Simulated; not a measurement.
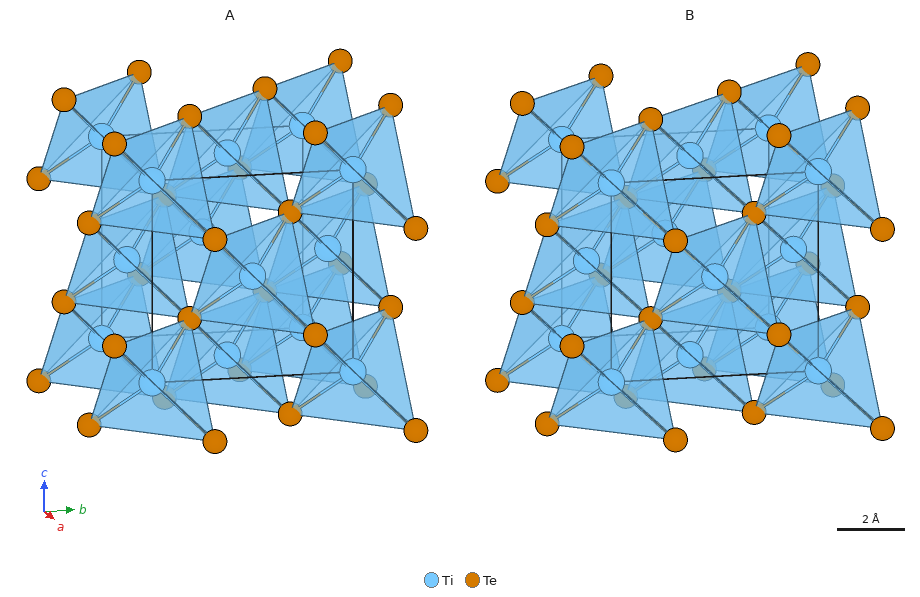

Two geometries of a crystal of TiTe (a generated structure, set up in F-43m): one is the relaxed structure, the other was perturbed away from it. Style: polyhedral. Shown: the conventional cell (4 times the calculation's cell), slightly off an axis. Lengths and directions refer to the drawn axes.

All numbers below come from DFT, PBE, PAW with the program's default frozen-core files, scalar-relativistic. (plane-wave cutoff 420 eV; k-point mesh 10 × 10 × 10; occupations fermi dirac; smearing width 0.03 eV; no spin polarisation)

Question: Which is the distorted one, and what does the distortion cost?

Answer: Structure B is the perturbed one. The cell is strained by +3.0 % along b and −1.5 % across it (volume 0.0 %), the atoms keeping their fractional coordinates. No relaxation follows. The energy changes by less than 1 meV per atom. Pressure: 0.0 GPa before, −0.1 GPa after. The principal stresses (compression positive) are −0.3 GPa along b and none across it. All forces vanish by symmetry. The space group (tolerance 0.01 Å) goes from F-43m (No. 216) to I-4m2 (No. 119).

Time and hardware: of two timed runs behind this (inputs of 2 atoms), the shorter took 14 s of wall time and the longer 26 s, on one thread (processor not recorded). The program was a development build.
